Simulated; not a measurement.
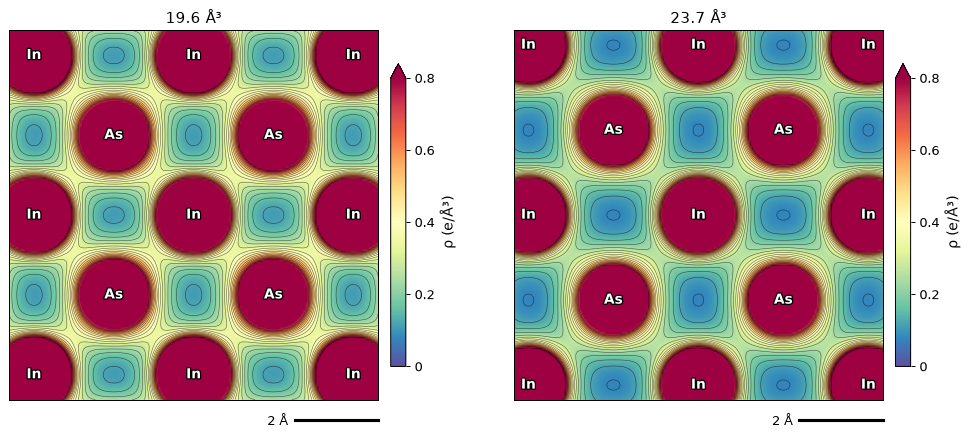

InAs. The valence pseudo-density of cells scaled evenly to different volumes (given per atom above each panel), on the (011) plane of each (indices in the axes of the cell below), at one length scale and on one colour scale.

A generated structure, not necessarily the stable one.

Level of theory: DFT PBEsol, spin-orbit coupling, plane waves, PAW.

Core electrons are frozen (PAW), and the valence fields are smoothed inside the atomic spheres.

The largest cell:

```
In As
1.0
     0.00000    2.87132    2.87132
     2.87132    0.00000    2.87132
     2.87132    2.87132    0.00000
In As
1 1
Direct
  0.00000 0.00000 0.00000
  0.50000 0.50000 0.50000
```

| volume (Å³/atom) | In–As contact in the plane (Å) | ρ at its midpoint (e/Å³) | pressure (GPa) | 
| --- | --- | --- | --- |
| 19.61 | 2.697 | 0.346 | 14.0 | 
| 21.64 | 2.787 | ? | ? | 
| 23.67 | 2.871 | 0.263 | −3.0 | 

Estimate the missing row, and compare with the calculation.

Over the known rows ln ρ falls by 1.58 per Å of In–As distance (the line through the two), which gives 0.300 e/Å³ at 2.787 Å; the calculation gives 0.300 e/Å³. For the pressure, a straight line in volume between the neighbouring rows gives 5.5 GPa; the calculation gives 3.3, lower because pressure rises ever faster on compression.

Timing: 3 timed runs behind this (PBEsol single point with spin-orbit coupling; inputs of 2 atoms) needed 30 to 37 s of wall time each, on 4 threads of Arm Neoverse V2. Launch command: `dft run input.yaml --threads 4 --pin off --max-ram 10240MiB --backend cpu --events-out ev --progress --plain --runs-dir out`. The hosts were shared, and the program was a development build.
